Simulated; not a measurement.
# Calculations on S31Pb33

### Relaxation

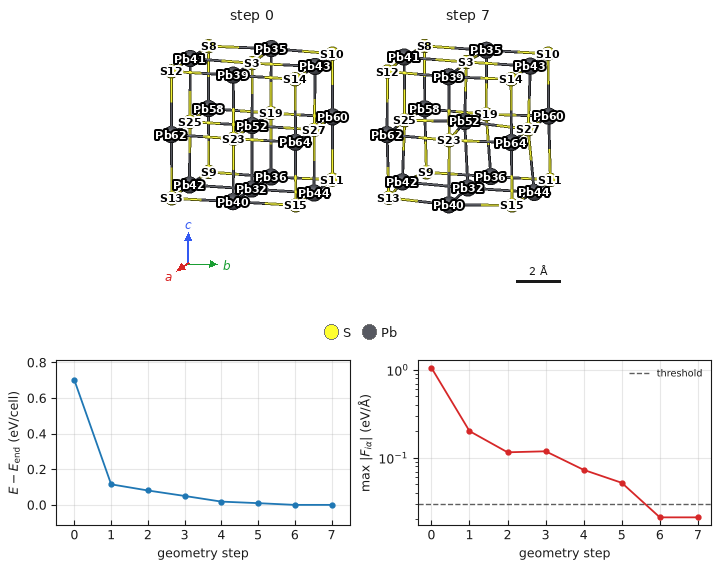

First and last geometry of a relaxation of a defect cell of composition S$_{31}$Pb$_{33}$ (cell charge +2), with the history of the run. A ball-and-stick model of the atoms within 5.8 Å of the atom that moves most (axes of the cell of the calculation (origin shifted)), seen slightly off an axis.

Theory: DFT, PBEsol, PAW, plane waves. Settings: plane-wave cutoff 420 eV; k-point mesh 1 × 1 × 1; mesh shifted by (0.25, 0.25, 0.25); no spin polarisation; atoms relaxed in a fixed cell; force threshold 0.03 eV/Å; at most 80 steps.

> Did the run converge, and what did it change?

It converged. Pb52 moves most: 0.25 Å roughly along [1 −2 3]. Largest moves by element: Pb 0.25 Å, S 0.12 Å. The cell stays as it was. Near-neighbour distances that change, for instance: Pb32–Pb40 2.937 → 3.131 Å, Pb32–Pb36 2.964 → 3.120 Å, Pb32–Pb44 2.977 → 3.129 Å, Pb32–Pb52 2.969 → 3.117 Å. Bond angles that change, for instance: S19–Pb52–S23 179.3° → 168.3°, S27–Pb52–Pb32 90.1° → 83.9°, S25–Pb52–S27 179.6° → 173.4°. Over 7 geometry steps the energy falls by 0.700 eV per cell of the calculation. Largest force component: 1.1 eV/Å at the start, 0.021 eV/Å at the end.

Limits of the set-up: the cell is charged, on a uniform background, and energies carry no finite-size correction.

### Relaxation

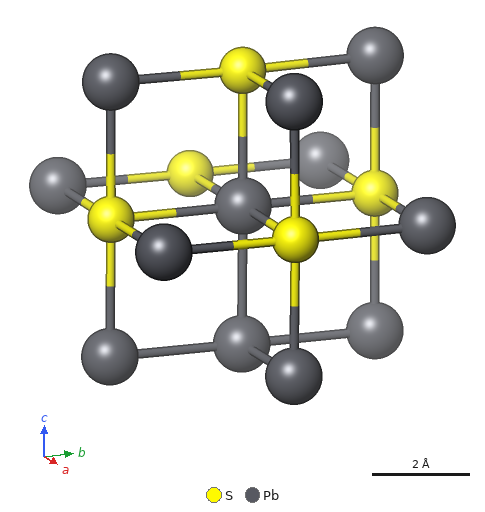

A defect cell of composition S$_{31}$Pb$_{33}$ (cell charge −1), before the relaxation. Style: ball-and-stick. Shown: the atoms within 4.2 Å of the atom that moves most (axes of the cell of the calculation), slightly off an axis.

Computed with DFT, PBEsol, PAW, plane waves.

Set-up: plane-wave cutoff 420 eV; k-point mesh 1 × 1 × 1; mesh shifted by (0.25, 0.25, 0.25); collinear spin; atoms relaxed in a fixed cell; force threshold 0.03 eV/Å; at most 80 steps.

```xyz
64
Lattice="11.8000 0.0000 0.0000 0.0000 11.8000 0.0000 0.0000 0.0000 11.8000" Properties=species:S:1:pos:R:3 pbc="T T T"
S     2.9623    0.0047    0.0008
S     2.9618   11.7758    5.8818
S     2.9442    5.9094   11.7699
S     8.8580   11.7941   11.7942
S     8.8378    0.0192    5.8888
S     8.8684    5.9055    0.0274
S     8.8569    5.8874    5.9084
S     0.0042    2.9521   11.7840
S     0.0104    2.9612    5.9164
S     0.0185    8.8509   11.7989
S    11.7989    8.8438    5.9124
S     5.9013    2.9471    0.0089
S     5.8726    2.9548    5.8803
S     5.9114    8.8391    0.0017
S     5.8990    8.8672    5.9198
S    11.7906   11.7761    2.9922
S     0.0400    0.0327    8.8702
S     0.0113    5.8979    2.9562
S    11.7954    5.9173    8.8407
S     5.9262    0.0369    2.9578
S     5.9284   11.7978    8.8553
S     5.9277    5.8885    2.9115
S     5.8964    5.9050    8.8448
S     2.9803    2.9234    2.9748
S     2.9600    2.9496    8.8584
S     2.9122    8.8625    2.9488
S     2.9586    8.8707    8.8464
S     8.8657    2.9486    2.9466
S     8.8689    2.9397    8.8443
S     8.8559    8.8328    2.9138
S     8.8749    8.8310    8.8838
Pb    2.9470    5.8865    5.8918
Pb   11.7759   11.7975    0.0287
Pb    0.0085    0.0063    5.9092
Pb   11.7897    5.9305    0.0475
Pb   11.7833    5.9211    5.8545
Pb    5.9277    0.0222   11.7969
Pb    5.8901   11.7822    5.9033
Pb    5.8878    5.8813    0.0075
Pb    5.8837    5.8755    5.9045
Pb    2.9405    2.9524    0.0049
Pb    2.9669    2.9219    5.9084
Pb    2.9080    8.8954   11.7904
Pb    2.9721    8.8637    5.8954
Pb    8.8551    2.9736   11.7757
Pb    8.8583    2.9837    5.8974
Pb    8.8462    8.8342   11.7666
Pb    8.8561    8.8710    5.9233
Pb    2.9217    0.0065    2.9479
Pb    2.9408   11.7923    8.8296
Pb    2.9421    5.9074    2.9457
Pb    2.9667    5.9082    8.8610
Pb    8.8317   11.7938    2.9408
Pb    8.7886   11.7841    8.8587
Pb    8.8413    5.8913    2.9568
Pb    8.8715    5.8809    8.8144
Pb    0.0168    2.9463    2.9402
Pb    0.0075    2.9468    8.8722
Pb   11.7840    8.8516    2.9108
Pb   11.7794    8.8496    8.8366
Pb    5.9171    2.9101    2.9558
Pb    5.9142    2.9463    8.8627
Pb    5.8692    8.8640    2.9815
Pb    5.9099    8.8536    8.8600
```

Predict the outcome.

Pb52 moves most: 0.15 Å along [−3 −3 2]. By element the largest moves are Pb 0.15 Å, S 0.09 Å. The lattice vectors keep their values. Among the contacts that change: S23–Pb52 2.930 → 3.034 Å, S23–Pb40 2.940 → 3.041 Å, Pb32–Pb40 2.937 → 3.022 Å, S27–Pb44 2.951 → 3.034 Å. Bond angles that change, for instance: S3–Pb52–Pb32 179.1° → 175.6°, S19–Pb52–S25 90.0° → 93.3°, S25–Pb52–S27 179.6° → 176.5°. After 3 geometry steps the energy has fallen by 0.287 eV per cell of the calculation. The largest force component goes from 0.55 to 0.017 eV/Å. The run took 5.9 s on 1 × NVIDIA GB200 with 8 threads of Arm Neoverse-V2, peak memory 2.1 GiB.

The end point in the same view:

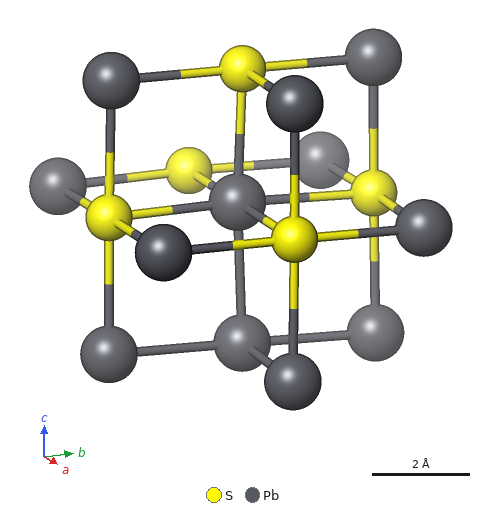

Limits of the set-up: the cell is charged, on a uniform background, and energies carry no finite-size correction.

### Defect

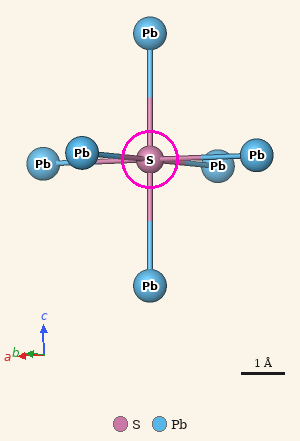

Perfect PbS. A ball-and-stick model of the atoms within 3.8 Å of one point, seen from a free direction.

The calculation used DFT, PBEsol, PAW, plane waves. Settings: plane-wave cutoff 420 eV; k-point mesh 1 × 1 × 1; mesh shifted by (0.25, 0.25, 0.25); collinear spin. Fermi-Dirac smearing of 0.01 eV. A uniform background neutralises the charged cell. The axes drawn are those of the host's conventional cell.

A sulfur atom is replaced by lead at the ringed place, in charge state +3. The supercell has 64 sites, and the atoms are relaxed at the host's cell.

Q: Predict the relaxed surroundings of the defect.

A: In the host the S atom has 6 Pb at 2.95 Å; the Pb atom ends with 6 Pb at 3.13 to 3.14 Å. Of the host's atoms, a lead atom moves furthest from its site, by 0.20 Å. The cell's net moment is 1.00 μB.

The relaxed defect, seen from the same direction:

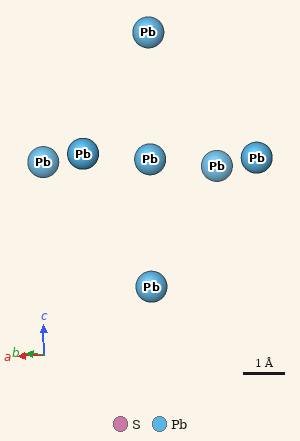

Limits of the set-up: the cell is charged, on a uniform background, and energies carry no finite-size correction.

### Defect

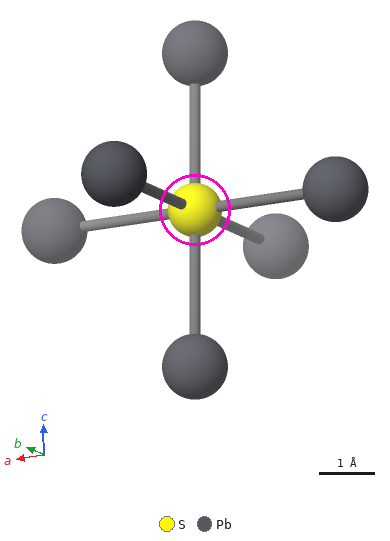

Perfect PbS. Style: ball-and-stick. Shown: the atoms within 3.8 Å of one point, from a free direction.

Theory: DFT, PBEsol, PAW, plane waves. Settings: plane-wave cutoff 420 eV; k-point mesh 1 × 1 × 1; mesh shifted by (0.25, 0.25, 0.25); no spin polarisation. Fermi-Dirac smearing of 0.01 eV. The axes drawn are those of the host's conventional cell.

A sulfur atom is replaced by lead at the ringed place, in charge state 0. The supercell has 64 sites, and the atoms are relaxed at the host's cell.

How do the neighbours respond?

Answer. In the host the S atom has 6 Pb at 2.95 Å; the Pb atom ends with 6 Pb at 3.02 to 3.20 Å. Of the host's atoms, a lead atom moves furthest from its site, by 0.43 Å. The Pb atom itself moves about 0.59 Å from where it was put, the exact value depending on how a shift of the host is counted.

The relaxed defect, seen from the same direction:

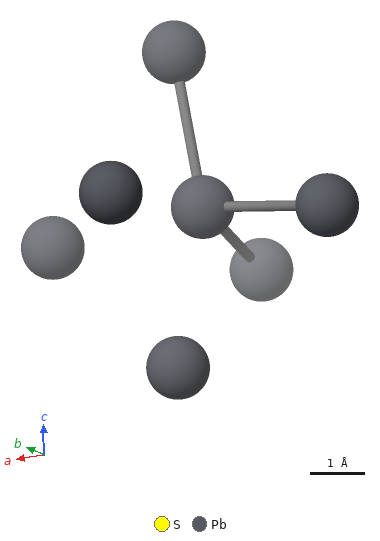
